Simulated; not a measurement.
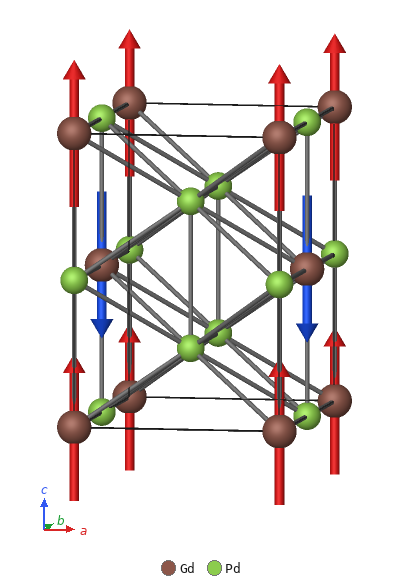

An orthographic ball-and-stick view of the structure, slightly off an axis. The edges of the cell (the run's own, in a reduced setting) are marked. Arrows are the site magnetic moments above 0.25 μB; longer means larger, and red and blue are up and down (without spin-orbit coupling the axis itself is arbitrary).

This is the state reached for GdPd3. Electronic-structure method: DFT PBE+U, scalar-relativistic, plane waves, PAW. Parameters: plane waves up to 420 eV, k-points about 0.27 Å⁻¹ apart, Gaussian smearing of 0.05 eV, U_eff = 6.00 eV on Gd f, collinear spins.

Characterise the magnetic order.

Answer. Antiferromagnetic (within this cell). Site moments: 1 Gd +7.0 μB and 1 Gd −7.0 μB. The net spin moment of the whole cell is 0.0 μB.

Origin of the cell: a structure type known for this compound. Earlier steps of the study, as a rule a relaxation of our own, may have changed the cell and positions, so they can lie some per cent off the listed ones. It was run through an electronic-structure code as a DFT input.

Timing: the PBE+U single point behind this (8 atoms in its input) needed 6.9 s (wall time) on 4 threads of AMD EPYC 9R45 (Zen 5), with a peak memory of 1.4 GiB. The host was shared, so the time is rough. The program was a development build.
